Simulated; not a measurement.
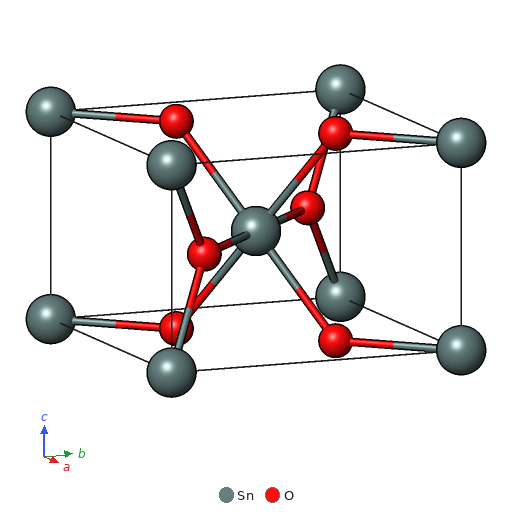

System: SnO₂, space group P4_2/mnm (No. 136) (cell built by us, not taken from a database). The picture shows the cell.

Input of the run:
```
crystal:
  lattice:
    - [4.7602402987, 0.0, 0.0]
    - [0.0, 4.7602402987, 0.0]
    - [0.0, 0.0, 3.2007837667]
  atoms:
    - { symbol: Sn, position: [0.0, 0.0, 0.0] }
    - { symbol: Sn, position: [0.5, 0.5, 0.5] }
    - { symbol: O, position: [0.3059140393, 0.3059140393, 0.0] }
    - { symbol: O, position: [0.8059140393, 0.1940859607, 0.5] }
    - { symbol: O, position: [0.1940859607, 0.8059140393, 0.5] }
    - { symbol: O, position: [0.6940859607, 0.6940859607, 0.0] }
basis:
  ecutwfc: 500
  ecutrho_ratio: 4
kpoints:
  mp_grid: { grid: [6, 6, 10] }
hamiltonian:
  xc: r2scan
scf:
  occupations: { method: gaussian, width: 0.05 }
output:
  forces: true
  stress: true
  eigenvalues: true
elastic:
  mode: relaxed_ion
  stencil: two_point
```

Launched with:
```bash
dft run input.yaml --threads 4 --pin off --max-ram 7168MiB --backend cpu --events-out ev --progress --plain --runs-dir out
```

How it was computed, with an electronic-structure code: plane-wave density functional theory, PAW datasets, Gaussian smearing 0.05 eV: elastic constants from the stress of strained cells with relaxed atoms, Voigt order in the Cartesian frame of the cell vectors, engineering shear strains. Level: r2SCAN, no spin polarisation.

| setting | value |
| --- | --- |
| PAW set | soft_2 |
| wave cutoff | 500 eV |
| k mesh | 6×6×10 |

Describe the result: the stiffness matrix in Voigt order.

All six eigenvalues of the matrix are positive (the least is 79.8 GPa), so the crystal is mechanically stable. Over all directions E runs from 128 to 361 GPa, a ratio of 2.8, a strong anisotropy. E is 128 GPa along x, 128 GPa along y and 330 GPa along z, and 301 GPa along the body diagonal x + y + z. The Hill averages are K = 207 GPa and G = 98 GPa, Poisson's ratio 0.30; K/G = 2.11.

Stiffness matrix C (GPa), Voigt order:
|  | xx | yy | zz | yz | xz | xy |
| --- | --- | --- | --- | --- | --- | --- |
| xx | 254.2 | 174.4 | 151.8 | 0.0 | 0.0 | 0.0 |
| yy | 174.4 | 254.2 | 151.8 | 0.0 | 0.0 | 0.0 |
| zz | 151.8 | 151.8 | 437.5 | 0.0 | 0.0 | 0.0 |
| yz | 0.0 | 0.0 | 0.0 | 99.5 | 0.0 | 0.0 |
| xz | 0.0 | 0.0 | 0.0 | 0.0 | 99.5 | 0.0 |
| xy | 0.0 | 0.0 | 0.0 | 0.0 | 0.0 | 204.6 |

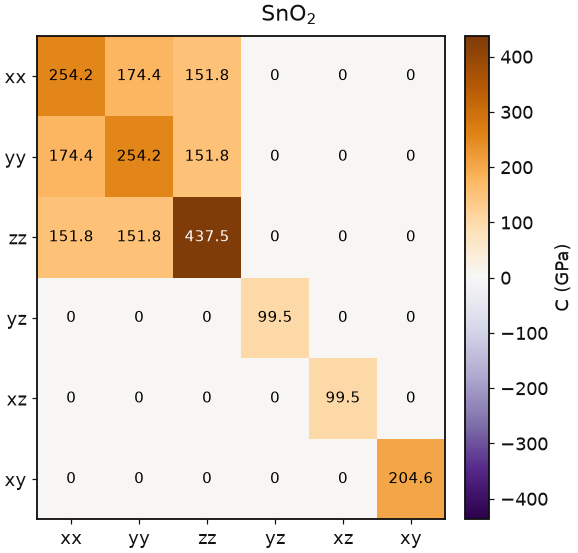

Timing: the r2SCAN elastic-constant run behind this (6 atoms in its input) took 2.3 min on 4 threads of Intel Xeon Platinum 8488C (Sapphire Rapids), with a peak memory of 0.85 GiB. The host was shared with other jobs. The program was a development build.
